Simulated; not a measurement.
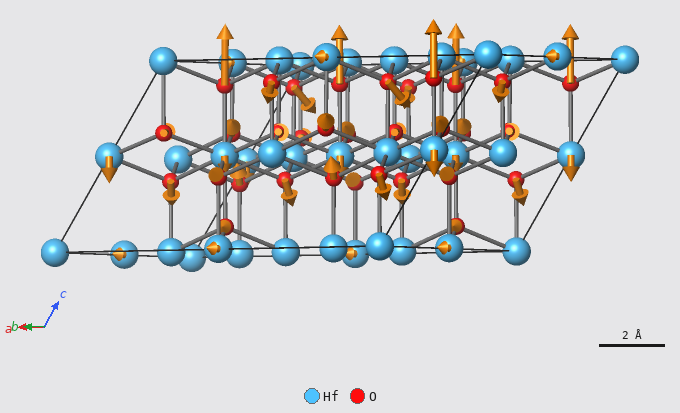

A relaxation of a crystal of Hf8O13 (a generated structure, set up in P1) (coarse preliminary run). The starting structure is drawn; orange arrows show the displacements (the part carried along by the change of the cell is left out), magnified 3 times.

Style: ball-and-stick. Shown: the larger cell on standard axes (2 times the calculation's cell), from a free direction.

Case: 3 of 16 O atoms taken out at random.

Computed with DFT PBE, scalar-relativistic, plane waves, PAW.

Input
```yaml
crystal:
  lattice:
    - [-5.0976115218, 5.0976115218, 0.0]
    - [-5.0976115218, 0.0, 5.0976115218]
    - [0.0, 5.0976115218, 5.0976115218]
  atoms:
    - { symbol: Hf, position: [0.0013101572, 0.0039141651, 0.4996721193] }
    - { symbol: Hf, position: [0.495500635, 0.0014487729, 0.5055734219] }
    - { symbol: Hf, position: [0.9977437328, 0.5015413864, 0.5041073224] }
    - { symbol: Hf, position: [0.9996839795, 0.9979471693, 0.0010512964] }
    - { symbol: Hf, position: [0.4962457874, 0.4994729573, 0.5030287218] }
    - { symbol: Hf, position: [0.5011195358, 0.0004119434, 0.0010842767] }
    - { symbol: Hf, position: [0.0011561675, 0.5012548445, 0.9975845749] }
    - { symbol: Hf, position: [0.4993911644, 0.5059848335, 0.9944987568] }
    - { symbol: O, position: [0.3764861018, 0.8756753456, 0.3764697465] }
    - { symbol: O, position: [0.8749447213, 0.3765402478, 0.3721999471] }
    - { symbol: O, position: [0.8740376093, 0.8781676571, 0.8658154984] }
    - { symbol: O, position: [0.3758430622, 0.8832318923, 0.8681722889] }
    - { symbol: O, position: [0.3755436871, 0.3700683518, 0.8777452006] }
    - { symbol: O, position: [0.6243312369, 0.6251737537, 0.1233402168] }
    - { symbol: O, position: [0.1298816817, 0.6264472847, 0.1241405354] }
    - { symbol: O, position: [0.6232660327, 0.1224519961, 0.1290302688] }
    - { symbol: O, position: [0.6247379453, 0.6228438231, 0.6264215411] }
    - { symbol: O, position: [0.1295967416, 0.1211492114, 0.1270124057] }
    - { symbol: O, position: [0.121528585, 0.6276989444, 0.6247681924] }
    - { symbol: O, position: [0.6232018593, 0.1295317517, 0.6270474514] }
    - { symbol: O, position: [0.1204686876, 0.1271537897, 0.6290152065] }
  symmetry: { detect: false }
basis:
  ecutwfc: 420
kpoints:
  mp_grid: { grid: [2, 2, 2], shift: [0.5, 0.5, 0.5] }
hamiltonian:
  xc: pbe
scf:
  occupations: { method: gaussian, width: 0.1 }
  lower_state_search: "off"
output:
  forces: true
  stress: true
  eigenvalues: true
relax:
  adjacent_minimum: "off"
  f_tol: 0.04
  max_steps: 50
  cell: { stress_tol: 0.3 }
```

Run as
```bash
dft run input.yaml --threads 4 --pin off --max-ram 9216MiB --backend cpu --events-out ev --progress --plain --runs-dir out
```

### Atoms of which element are displaced furthest, and by how much?

Oxygen: up to 0.64 Å, against 0.28 Å for hafnium.

### What happened in the run?

After 11 accepted moves (13 points after the start) the energy has fallen by 78.9 meV per atom. Largest force component: 0.93 eV/Å at the start, 0.023 eV/Å at the end. The pressure goes from −3.79 to 0.06 GPa. The line search rejected the trial step at point 7 of the run, counted from 0. At 1 point the geometry stayed and the basis and grid were re-selected for the new cell (energy shift of 0.6 meV per atom at most each time). O16 moves most relative to the cell: 0.64 Å roughly along [1 0 3]. Largest moves by element: O 0.64 Å, Hf 0.28 Å. Cell: a 12.487 → 12.174 Å (−2.5 %), b 7.209 → 7.234 Å (+0.3 %), c 7.209 → 7.256 Å (+0.7 %), α 90.0° → 88.4°, β 125.3° → 124.0°, γ 90.0° → 92.6°. Volume −0.1 %. Some distances before and after: Hf7–O15 2.240 → 3.188 Å, Hf6–O16 2.191 → 3.078 Å, Hf1–O11 2.156 → 2.720 Å, Hf2–O21 2.208 → 2.699 Å. Near contacts open, among them: Hf6–O16 (2.19 → 3.08 Å), Hf7–O15 (2.24 → 3.19 Å). Bond angles that change, for instance: O10–Hf7–O19 179.1° → 155.3°, O16–Hf4–O18 109.8° → 87.0°, O14–Hf8–O15 108.9° → 86.4°. The space group stays P1 (No. 1).

Time and hardware: the PBE cell relaxation behind this (21 atoms in its input) needed 2 min of wall time on 4 threads of Arm Neoverse V2, with a peak memory of 1.1 GiB. The host was shared with other jobs. The program was a development build.
